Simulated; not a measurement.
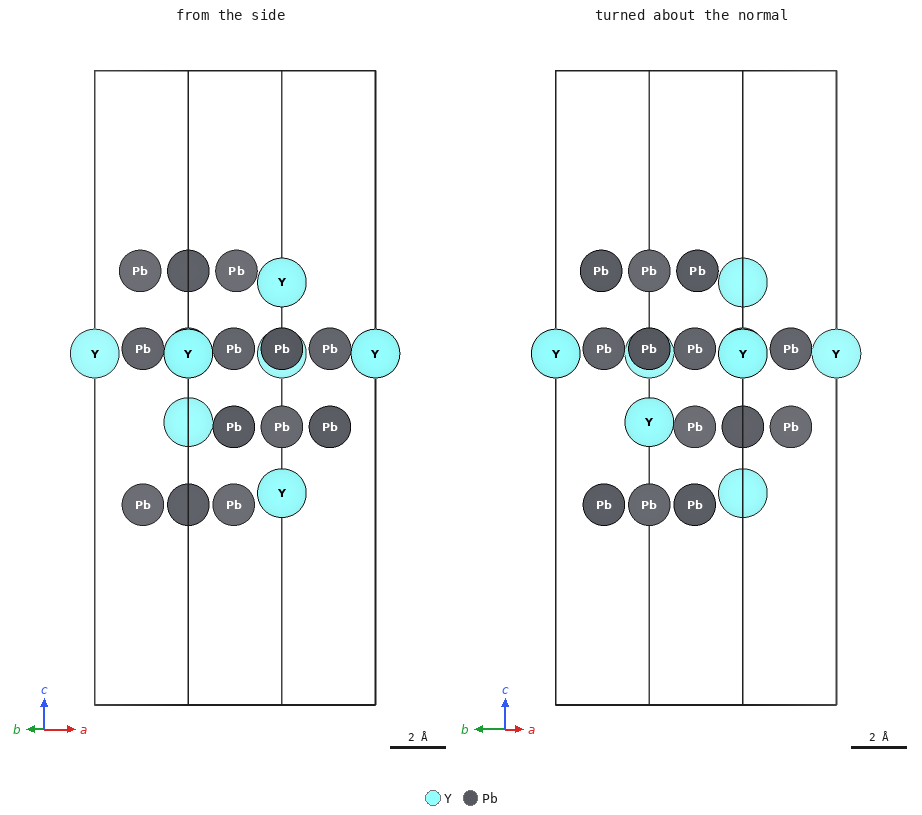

A spheres-only picture of a periodic slab, seen from the side and turned about the normal. The surface normal points up in side views; the box is the simulation cell.

The cell holds 4 Y, 12 Pb. The slab was cut from bulk YPb3 (Pm-3m).

What is the thickness of the slab?

Answer. About 9 Å from the lowest to the highest atom, with about 15 Å of vacuum to the next image.

Index the surface.

Answer. (1 1 1).

Results below were computed with an electronic-structure code, DFT PBE, scalar-relativistic, plane waves, PAW; the settings were plane waves up to 420 eV, 6×6×1 k-points, Gaussian smearing of 0.1 eV, no spin polarisation.

Work functions?

Answer. 3.71 eV on both faces.

The cell started as a structure type filled with these elements by a generator (whether the compound takes this form wasn't checked); a slab was cut from it. The atoms were relaxed in a fixed cell with DFT PBE, scalar-relativistic, plane waves, PAW.

Cost: the PBE relaxation behind this (16 atoms in its input) took 3.4 min on 4 threads of Arm Neoverse V1, with a peak memory of 2.7 GiB. The host was shared with other jobs. The program was a development build.
